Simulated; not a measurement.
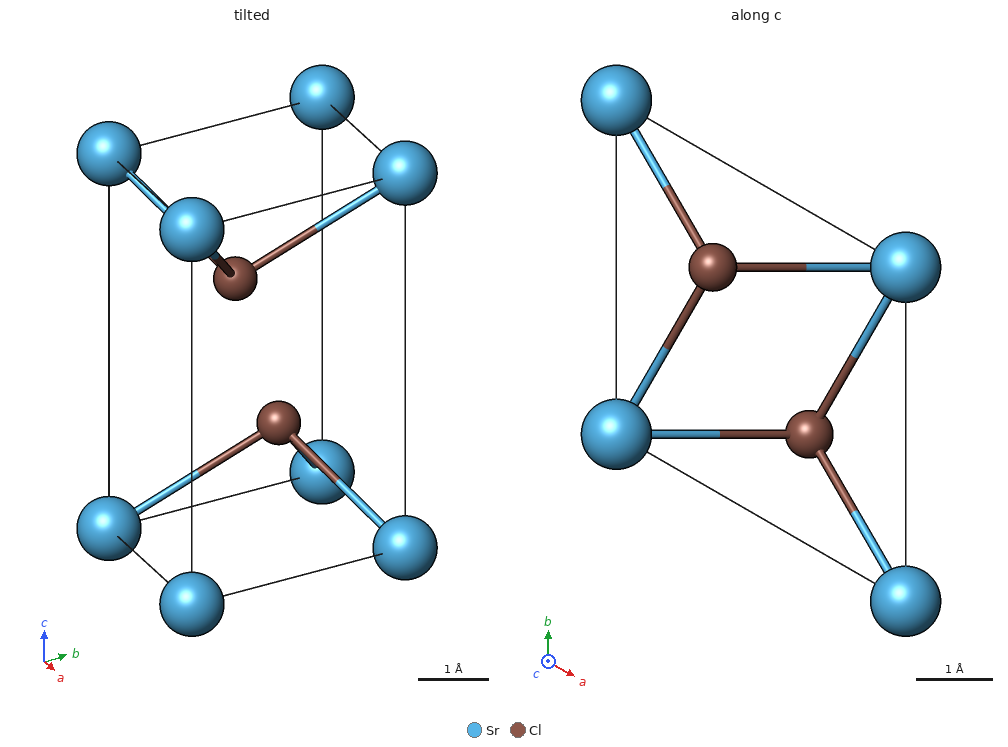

The figure gives a ball-and-stick picture of the atoms, viewed slightly off an axis and along the c axis. The outline marks the conventional unit cell.

SrCl2, cadmium iodide (CdI₂, 1T) type, space group P-3m1 (No. 164), a = 4.407 Å, b = 4.407 Å, c = 5.596 Å, α = 90.00°, β = 90.00°, γ = 120.00°. Origin of the cell: a structure type filled with these elements by a generator (whether the compound takes this form wasn't checked). Earlier steps of the study, as a rule a relaxation of our own, may have changed the cell and positions, so they can lie some per cent off the listed ones. It was the input of a calculation with the program.

This one geometry was computed with an electronic-structure code (DFT, plane waves, PAW) at six levels of theory: PBE with spin-orbit coupling, LDA, dielectric-dependent PBE0 (fraction 1/eps_inf of PBE), HSE06, PBE and r2SCAN0.

### Which level gives the highest pressure at this volume, and what does that say about its equilibrium volume?

Highest: PBE with spin-orbit coupling (1.2 GPa), HSE06 (0.8 GPa) and PBE (1.2 GPa), which points to the largest equilibrium volume. Lowest, with the smallest volume: LDA (-2.0 GPa). Levels within 0.5 GPa of each other can't be told apart.

### How does the band gap change with the level of theory?

LDA: a gap of 4.71 eV, direct; PBE with spin-orbit coupling: a gap of 5.16 eV, direct; PBE: a gap of 5.16 eV, direct; HSE06: a gap of 6.45 eV, direct; r2SCAN0: a gap of 7.51 eV, direct; dielectric-dependent PBE0 (fraction 1/eps_inf of PBE): a gap of 8.22 eV, direct.

### Collect the results in a table.

| level | cutoff (eV) | k-mesh of the run's cell | gap (eV) | pressure (GPa) |
| --- | --- | --- | --- | --- |
| PBE with spin-orbit coupling | 420 | 6×6×6 | 5.16 | 1.2 |
| LDA | 420 | 6×6×6 | 4.71 | -2.0 |
| dielectric-dependent PBE0 (fraction 1/eps_inf of PBE) | 420 | 6×6×4 | 8.22 | 0.5 |
| HSE06 | 420 | 6×6×4 | 6.45 | 0.8 |
| PBE | 420 | 6×6×6 | 5.16 | 1.2 |
| r2SCAN0 | 500 | 6×6×4 | 7.51 | 0.4 |

Gaps are taken on the k-mesh, the band path or extra points of each run.

Timing: 6 timed runs behind this (inputs of 3 atoms) took 2.2 s to 1.7 min of wall time each (median 46 s), on 2 threads of Arm Neoverse V1. For example: LDA single point, 2.2 s; PBE band structure, 3.6 s; HSE06 single point, 77 s; r2SCAN0 single point, 1.7 min. Launch command: `dft run input.yaml --threads 2 --pin off --max-ram 2211MiB --backend cpu --events-out ev --progress --plain --runs-dir out`. The times give a sense of scale, and aren't a controlled comparison. The hosts were shared with other jobs. The program was a development build.
